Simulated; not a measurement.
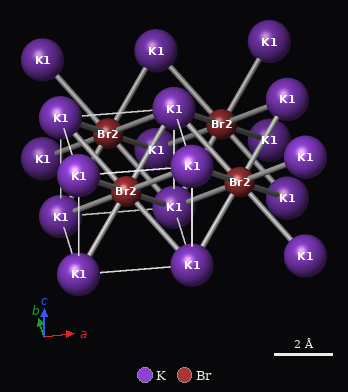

This is the input geometry for a relaxation of crystalline KBr (built on the CsCl type). A ball-and-stick model of the cell of the calculation, repeated 2 × 2 × 1 with one cell outlined, seen from a free direction.

These are results of DFT, PBEsol, plane waves, PAW, not measurements.

Input file:
```yaml
crystal:
  lattice:
    - [3.9632347793, 0.0, 0.0]
    - [0.0, 3.9632347793, 0.0]
    - [0.0, 0.0, 3.9632347793]
  atoms:
    - { symbol: K, position: [0.0, 0.0, 0.0] }
    - { symbol: Br, position: [0.5, 0.5, 0.5] }
kpoints:
  mp_grid: { grid: [6, 6, 6] }
hamiltonian:
  xc: pbesol
scf:
  occupations: { method: fermi_dirac, width: 0.03 }
relax:
  f_tol: 0.01
  cell: {}
  max_steps: 120
```

Launched with:
```bash
dft run input.yaml --threads 2 --pin off --max-ram 2211MiB --backend cpu --events-out ev --progress --plain --runs-dir out
```

> Predict the outcome.

After 2 accepted moves (3 points after the start) the energy has fallen by 0.9 meV per atom. All forces vanish by symmetry, so only the cell relaxes. The pressure goes from −0.39 to 0.01 GPa. At 1 point the geometry stayed and the basis and grid were re-selected for the new cell (energy shift of less than 0.05 meV per atom at most each time). No atom moves by more than 0.005 Å relative to the cell. The drawn cell changes as follows: a = b = c 3.963 → 3.933 Å (−0.8 %); the volume changes by −2.3 %. Among the contacts that change: K1–Br2 3.432 → 3.406 Å. The space group stays Pm-3m (No. 221).

Step by step:

```csv
step,"E − E(0), meV/atom","pressure, GPa","volume, Å³/atom",note
0,0.00,-0.39,31.126,
1,-0.60,-0.23,30.826,
2,-0.91,0.01,30.413,
3,-0.87,0.01,30.413,"same geometry, new basis"
```

Final geometry:

```
K Br
1.0
     3.93275    0.00000    0.00000
     0.00000    3.93275    0.00000
     0.00000    0.00000    3.93275
K Br
1 1
Direct
  0.00000 0.00000 0.00000
  0.50000 0.50000 0.50000
```

Cost: the PBEsol relaxation behind this (2 atoms in its input) took 9.3 s on 2 threads of Intel Xeon at 2.5 GHz (Skylake/Cascade Lake), with a peak memory of 0.31 GiB. The host was shared, and the program was a development build.
